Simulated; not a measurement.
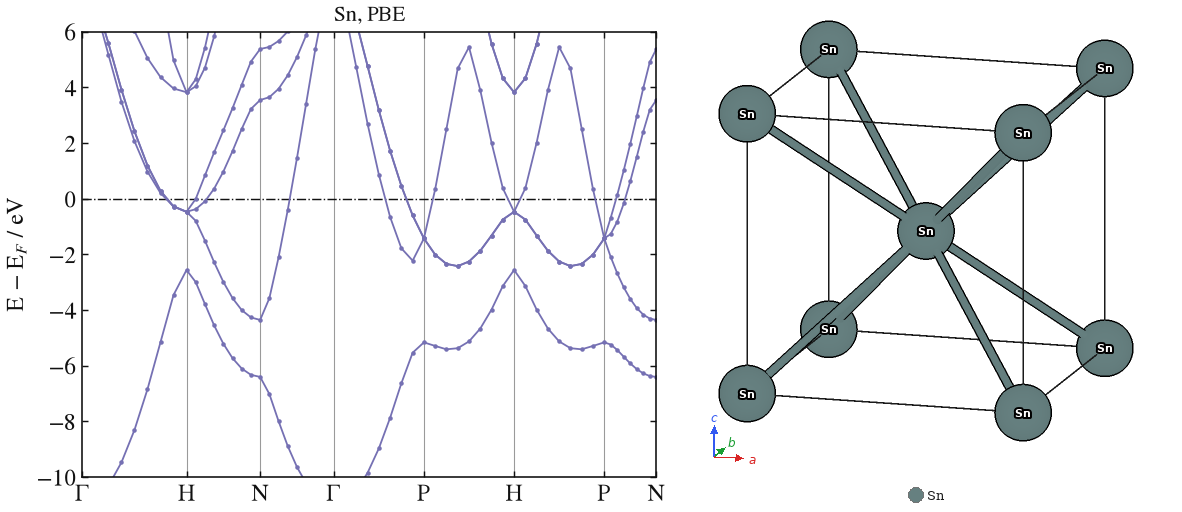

Band structure of Sn, space group Im-3m (No. 229), 1 atom in the cell, beside the structure. Level of theory: DFT, PBE, all-electron PAW with datasets made for the crystal, scalar-relativistic, no spin polarisation, 15×15×15 k mesh, 240 eV cutoff. Energies are counted from the Fermi level. The path runs straight from each named point to the next.

A metal: 3 bands cross the Fermi level along this path. Bands cross the Fermi level on every line of the path. At N the nearest levels lie 4.36 eV below and 3.54 eV above the Fermi level.

Cost: the run behind this took 7.5 s of wall time on one thread of Arm Neoverse V2, with a peak memory of 0.32 GiB. The host was shared with other jobs. The program was a development build.
